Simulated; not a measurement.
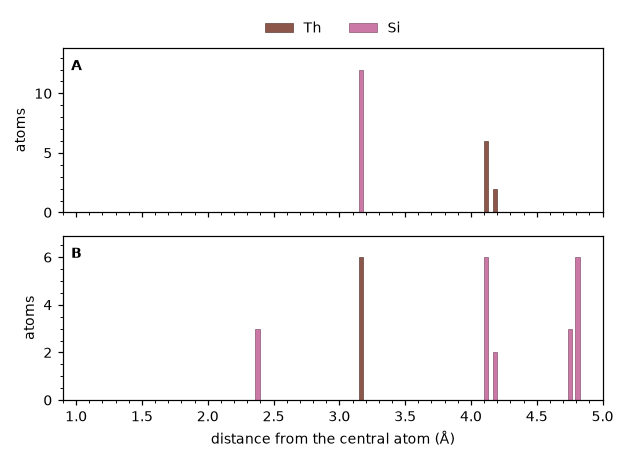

Neighbour shells computed from the structure of ThSi2: each bar gives the number of atoms of one element at one distance (within 0.03 Å) from a central atom. Basis of the simulation: the geometry relaxed at fixed volume with DFT r2SCAN, scalar-relativistic, plane waves, PAW.

```
a = 4.115 Å, b = 4.115 Å, c = 4.184 Å, α = 90.00°, β = 90.00°, γ = 120.00°
Th1  0.0000  0.0000  0.0000
Si2  0.3333  0.6667  0.5000
Si3  0.6667  0.3333  0.5000
```

Which atom of the list is the centre of each panel?

panel A: Th1; panel B: Si2 (or an equivalent site: Si3).

List the closest shells (up to six) of each central atom.

Panel A: 12 Si at 3.17 Å, 6 Th at 4.12 Å, 2 Th at 4.18 Å
Panel B: 3 Si at 2.38 Å, 6 Th at 3.17 Å, 6 Si at 4.12 Å, 2 Si at 4.18 Å, 3 Si at 4.75 Å, 6 Si at 4.81 Å

The r2SCAN fixed-volume relaxation behind this (3 atoms in its input) needed 5.1 s (wall time) on 4 threads of Arm Neoverse V2, with a peak memory of 0.55 GiB. The host was shared, and the program was a development build.
